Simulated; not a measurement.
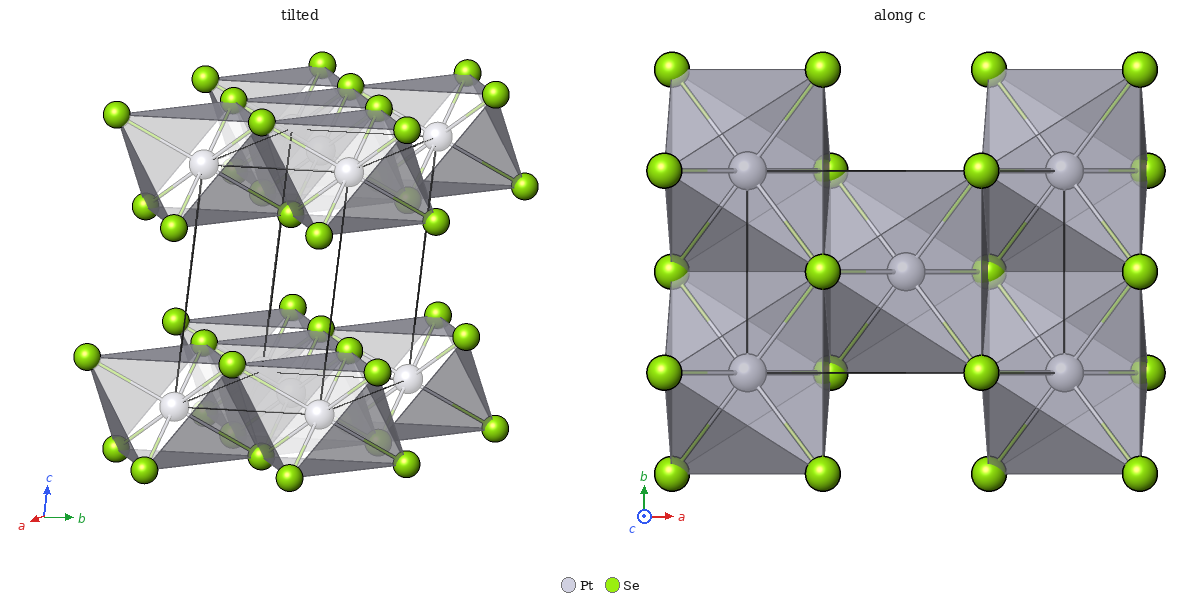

An orthographic polyhedral view of the structure, slightly off an axis and along the c axis. The lines enclose the conventional unit cell; boundary atoms appear with their images. Some neighbours outside the box are added.

PtSe2, space group C2/m (No. 12), a = 6.394 Å, b = 3.822 Å, c = 6.142 Å, α = 90.00°, β = 110.30°, γ = 90.00°. The structure comes from a structure type filled with these elements by a generator (whether the compound takes this form wasn't checked). The cell was then strained or its atoms displaced on purpose. An electronic-structure calculation with the program was run on it.

This one geometry was computed with an electronic-structure code (DFT, plane waves, PAW) at three levels of theory: r2SCAN, HSE06 and PBE.

**Which level gives the highest pressure at this volume, and what does that say about its equilibrium volume?**

Highest: PBE (1.2 GPa), which points to the largest equilibrium volume. Lowest, with the smallest volume: HSE06 (-2.7 GPa). Levels within 0.5 GPa of each other can't be told apart.

**How does the band gap change with the level of theory?**

PBE: a gap of 0.28 eV, indirect; r2SCAN: a gap of 0.45 eV, indirect; HSE06: a gap of 0.78 eV, indirect.

**Collect the results in a table.**

| level | cutoff (eV) | k-mesh of the run's cell | gap (eV) | pressure (GPa) |
| --- | --- | --- | --- | --- |
| r2SCAN | 500 | 8×8×8 | 0.45 | -1.2 |
| HSE06 | 420 | 6×6×6 | 0.78 | -2.7 |
| PBE | 420 | 8×8×8 | 0.28 | 1.2 |

Gaps are taken on the k-mesh, the band path or extra points of each run.

Wall time of the runs with 3 atoms in the input: PBE single point, 3.8 s; r2SCAN single point, 9.3 s; HSE06 single point, 2.5 min. They ran on 4 threads (processor not recorded). Each time covers all that its run computed. The program was a development build.
